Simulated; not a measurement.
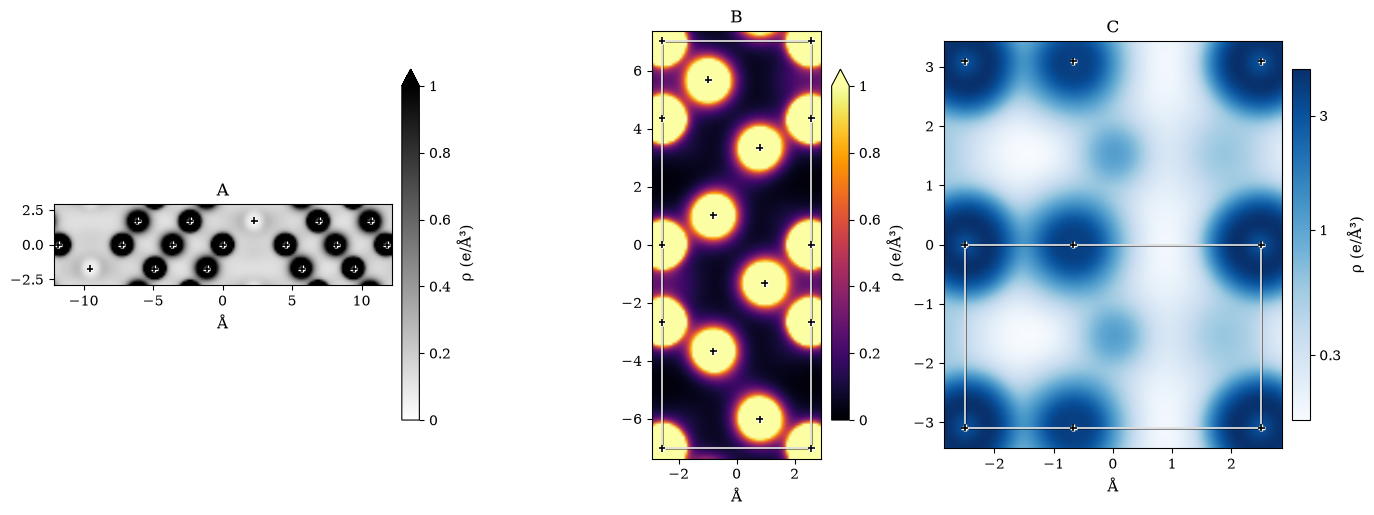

The valence charge density (pseudo) of 3 systems, each on a plane through atoms (crosses mark nuclei in the plane).

Theory: DFT, PBE, plane-wave PAW, default files, scalar-relativistic.

System 1: Ti4AlN3, the (110) plane of the conventional cell. Space group P6₃/mmc; computed without spin polarisation.

System 2: TaN, the (11̄0) plane of the conventional cell. Space group P6₃mc; computed pressure about 111 GPa in this cell; the program warned that a starting moment wasn't kept; spin-polarised, but the moments vanished.

```cif
data_structure
_symmetry_space_group_name_H-M 'P 1'
_symmetry_Int_Tables_number 1
_cell_length_a 3.0901
_cell_length_b 3.0901
_cell_length_c 5.0050
_cell_angle_alpha 90.000
_cell_angle_beta 90.000
_cell_angle_gamma 120.000
_cell_volume 41.39
loop_
_atom_site_label
_atom_site_type_symbol
_atom_site_fract_x
_atom_site_fract_y
_atom_site_fract_z
_atom_site_occupancy
Ta1 Ta 0.33333 0.66667 0.00944 1
Ta2 Ta 0.66667 0.33333 0.50944 1
N1 N 0.33333 0.66667 0.37556 1
N2 N 0.66667 0.33333 0.87556 1
```

System 3: Ti2O3, the (100) plane of the conventional cell. Space group R-3c; computed pressure about −4 GPa in this cell; the program warned that a starting moment wasn't kept; spin-polarised, but the moments vanished.

```
CELL_PARAMETERS angstrom
5.14900 0.00000 0.00000
-2.57450 4.45917 0.00000
0.00000 0.00000 14.05125
ATOMIC_POSITIONS crystal
Ti 0.33333 0.66667 0.01194
Ti 0.00000 0.00000 0.34527
Ti 0.66667 0.33333 0.67860
Ti 0.00000 0.00000 0.15473
Ti 0.66667 0.33333 0.48806
Ti 0.33333 0.66667 0.82140
Ti 0.33333 0.66667 0.32140
Ti 0.00000 0.00000 0.65473
Ti 0.66667 0.33333 0.98806
Ti 0.66667 0.33333 0.17860
Ti 0.33333 0.66667 0.51194
Ti 0.00000 0.00000 0.84527
O 0.31114 0.00000 0.25000
O 0.97781 0.33333 0.58333
O 0.64448 0.66667 0.91667
O 0.00000 0.31114 0.25000
O 0.66667 0.64448 0.58333
O 0.33333 0.97781 0.91667
O 0.68886 0.68886 0.25000
O 0.35552 0.02219 0.58333
O 0.02219 0.35552 0.91667
O 0.35552 0.33333 0.08333
O 0.02219 0.66667 0.41667
O 0.68886 0.00000 0.75000
O 0.66667 0.02219 0.08333
O 0.33333 0.35552 0.41667
O 0.00000 0.68886 0.75000
O 0.97781 0.64448 0.08333
O 0.64448 0.97781 0.41667
O 0.31114 0.31114 0.75000
```

Match each panel to its system.

Answer. Panel A is system 1, Ti4AlN3: the plane holds Ti, Al and N. Ti–N (2.07 Å): the density is about 0.56 e/Å³ at the midpoint. Panel B is system 3, Ti2O3: the plane holds Ti and O. Ti–O (2.04 Å): the density is about 0.55 e/Å³ at the midpoint. Panel C is system 2, TaN: the plane holds Ta and N. Ta–N (1.83 Å): ρ at the midpoint is about 1.4 e/Å³.

Timing: 3 timed runs behind this (inputs of 4 to 16 atoms) needed 33 s to 2.8 min of wall time each, on 1 to 4 threads of Intel Xeon Platinum 8259CL (Skylake/Cascade Lake). Launch command of the longest: `dft run input.yaml --threads 1 --pin off --max-ram 3072MiB --backend cpu --events-out ev --progress --plain --runs-dir out`. The hosts were shared, and the program was a development build.
